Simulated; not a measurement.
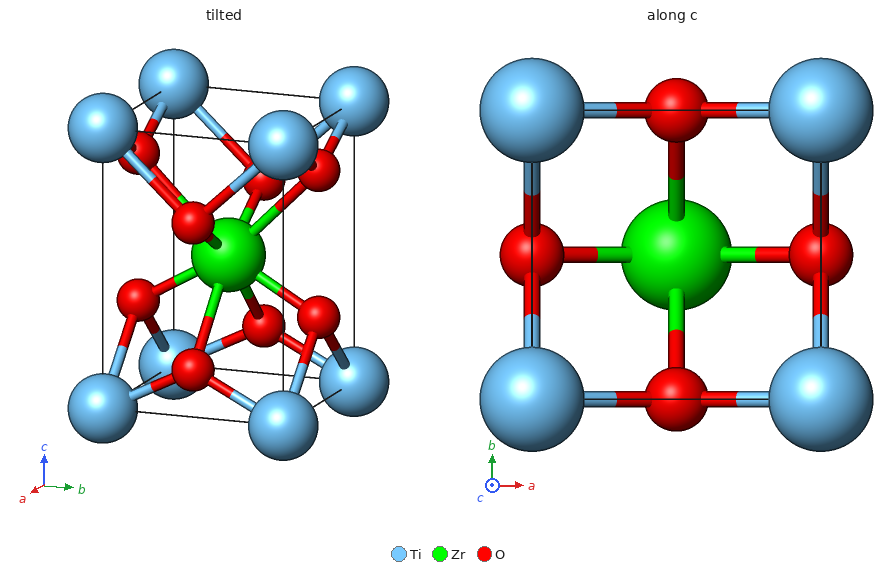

View slightly off an axis and along the c axis, drawn as a ball-and-stick model. The frame is the conventional unit cell; atoms at its boundary are shown with their periodic copies.

ZrTiO4, space group P-4m2 (No. 115), a = 3.490 Å, b = 3.490 Å, c = 5.208 Å, α = 90.00°, β = 90.00°, γ = 90.00°. The starting point was a structure type filled with these elements by a generator (whether the compound takes this form wasn't checked). Earlier steps of the study, as a rule a relaxation of our own, may have changed the cell and positions, so they can lie some per cent off the listed ones. A calculation with the program used it as input.

This one geometry was computed with an electronic-structure code (DFT, plane waves, PAW) at five levels of theory: PBE, PBE0, r2SCAN, HSE06 and PBE with spin-orbit coupling. It was relaxed beforehand with r2SCAN.

### Which level gives the highest pressure at this volume, and what does that say about its equilibrium volume?

Highest: PBE (4.7 GPa) and PBE with spin-orbit coupling (4.7 GPa), which points to the largest equilibrium volume. Lowest, with the smallest volume: PBE0 (-2.9 GPa) and HSE06 (-2.9 GPa). Levels within 0.5 GPa of each other can't be told apart.

### How does the band gap change with the level of theory?

PBE with spin-orbit coupling: a gap of 2.42 eV, indirect; PBE: a gap of 2.43 eV, indirect; r2SCAN: a gap of 2.81 eV, indirect; HSE06: a gap of 3.95 eV, indirect; PBE0: a gap of 4.70 eV, indirect.

### Collect the results in a table.

| level | cutoff (eV) | k-mesh of the run's cell | gap (eV) | pressure (GPa) |
| --- | --- | --- | --- | --- |
| PBE | 420 | 8×8×6 | 2.43 | 4.7 |
| PBE0 | 420 | 4×4×4 | 4.70 | -2.9 |
| r2SCAN | 500 | 8×8×6 | 2.81 | 0.0 |
| HSE06 | 420 | 4×4×4 | 3.95 | -2.9 |
| PBE with spin-orbit coupling | 420 | 8×8×6 | 2.42 | 4.7 |

Gaps are taken on the k-mesh, the band path or extra points of each run.

Run times: 5 timed runs behind this (inputs of 6 atoms) took 4.9 to 43 s of wall time each (median 24 s), on 4 threads of Arm Neoverse V1. Of these: PBE band structure, 4.9 s; r2SCAN single point, 8.6 s; PBE0 single point, 42 s; HSE06 single point, 43 s. Launch command: `dft run input.yaml --threads 4 --pin off --max-ram 6451MiB --backend cpu --events-out ev --progress --plain --runs-dir out`. This isn't a like-for-like benchmark. The hosts were shared, so the times are rough. The program was a development build.
